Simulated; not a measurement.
GeSe

Input file:

```
crystal:
  lattice:
    - [0.0, 2.8108905654, 2.8108905654]
    - [2.8108905654, 0.0, 2.8108905654]
    - [2.8108905654, 2.8108905654, 0.0]
  atoms:
    - { symbol: Ge, position: [0.0, 0.0, 0.0] }
    - { symbol: Se, position: [0.5, 0.5, 0.5] }
kpoints:
  mp_grid: { grid: [8, 8, 8] }
  band_path:
    path:
      - [0.0, 0.0, 0.0]
      - [0.5, 0.0, 0.5]
      - [0.625, 0.25, 0.625]
      - [0.375, 0.375, 0.75]
      - [0.5, 0.5, 0.5]
      - [0.5, 0.25, 0.75]
      - [-0.018229, -0.010986, 0.490723]
    npoints: 1
hamiltonian:
  xc: r2scan
scf:
  occupations: { method: fermi_dirac, width: 0.02 }
  n_extra_bands: 8
magnetization:
  noncollinear: true
  spin_orbit: true
output:
  forces: true
  stress: true
  eigenvalues: true
  write_density: true
  write_potential: true
  elf: true
  volumetric_format: npy
```

Below, planes, directions and counts refer to the conventional cell (a = 5.62 Å, b = 5.62 Å, c = 5.62 Å, α = 90.00°, β = 90.00°, γ = 90.00°).

Space group Fm-3m; started from the rocksalt prototype, which need not be the ambient phase.

These are results of DFT, r2SCAN with spin-orbit coupling, plane waves, PAW, not measurements.

The density is the valence pseudo-density of a PAW calculation; it isn't the true density close to the nuclei.

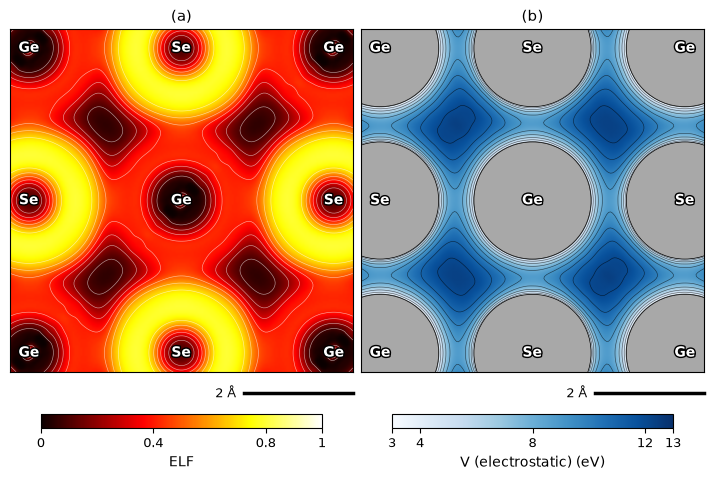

Figure 1. (a) ELF; (b) electrostatic potential (local pseudopotential plus Hartree) felt by an electron on the (100) plane of the conventional cell. Grey discs cover the atomic cores in the potential map.

**What do the fields say about this system?**

- The section cuts through Ge and Se sites.
- Ge–Se (2.81 Å): the ELF is about 0.50 at the midpoint.
- Outside the cores the potential energy rises away from the atoms and is highest about 2.0 Å from the nearest atoms; its zero is arbitrary.

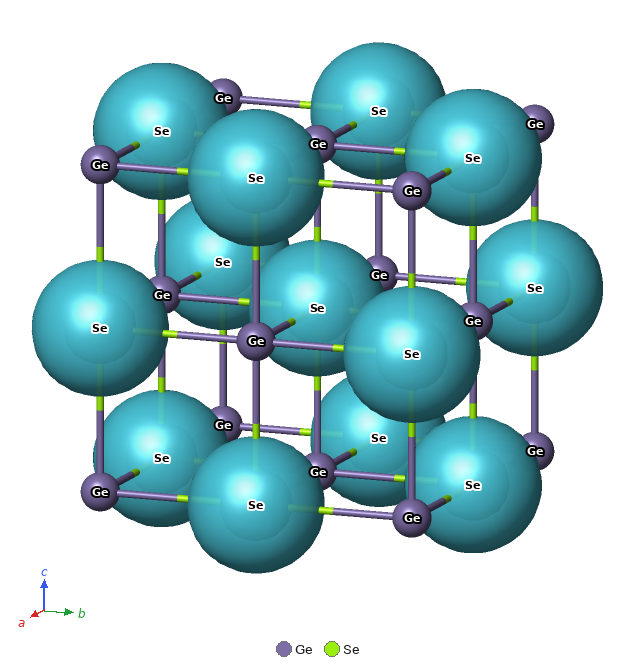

Figure 2. Isosurface of the electron localisation function at 0.7 (cyan), seen slightly off an axis. Only the valence region is drawn (cores and ρ < 0.01 e/Å³ removed). Sticks mark near contacts.

**What do the ELF domains correspond to?**

At this value the surface marks out four regions wrapped around Se (the valence shell of each), counted in one cell of 8 atoms. Regions shared between cells count once.

Run time: the run behind this (2 atoms in its input) took 9.1 s (wall time) on one NVIDIA H100 GPU, with 2 threads of AMD EPYC 7R13 (Zen 3). The host was shared, and the program was a development build.
